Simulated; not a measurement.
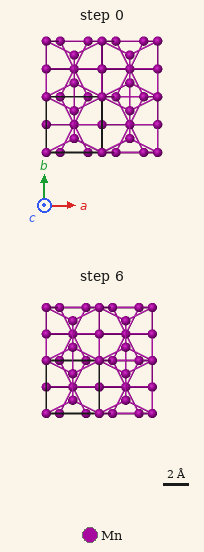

The structure of a crystal of Mn (a generated structure, set up in Pm-3n) before (top) and after (bottom) a relaxation, at one scale.

The picture is a ball-and-stick view of the cell of the calculation, repeated 2 × 2 × 1 with one cell outlined, seen along the c axis.

Phase: A15.

Level of theory: DFT, LDA (PW92), plane waves (420 eV) with PAW, scalar-relativistic. (plane-wave cutoff 420 eV; k-point mesh 6 × 6 × 6; occupations fermi dirac; smearing width 0.1 eV; no spin polarisation; cell and atoms relaxed; force threshold 0.01 eV/Å; at most 60 steps)

> Summarise the run.

No atom moves by more than 0.005 Å relative to the cell. The drawn cell changes as follows: a = b = c 4.547 → 4.327 Å (−4.8 %); the volume changes by −13.8 %. Among the contacts that change: Mn–Mn 2.784 → 2.650 Å, Mn–Mn 2.542 → 2.419 Å, Mn–Mn 2.273 → 2.164 Å. The space group stays Pm-3n (No. 223). Over 4 accepted moves (6 points after the start) the energy falls by 1.622 eV per cell of the calculation. All forces vanish by symmetry, so only the cell relaxes. Pressure: −35.03 GPa at the start and 0.00 GPa at the end. The SCF was repeated twice at an unchanged geometry on a basis and grid sized afresh for the cell, which shifted the energy by 3.8 meV per cell of the calculation at most. The program noted that a PAW file was made for another functional than the run's.

The run behind this (8 atoms in its input) took 9.1 s on 4 threads of Intel Xeon 6975P-C (Granite Rapids), with a peak memory of 0.56 GiB. The command was `dft run input.yaml --threads 4 --pin off --max-ram 8192MiB --backend cpu --events-out ev --progress --plain --runs-dir out`. The host was shared, and the program was a development build.
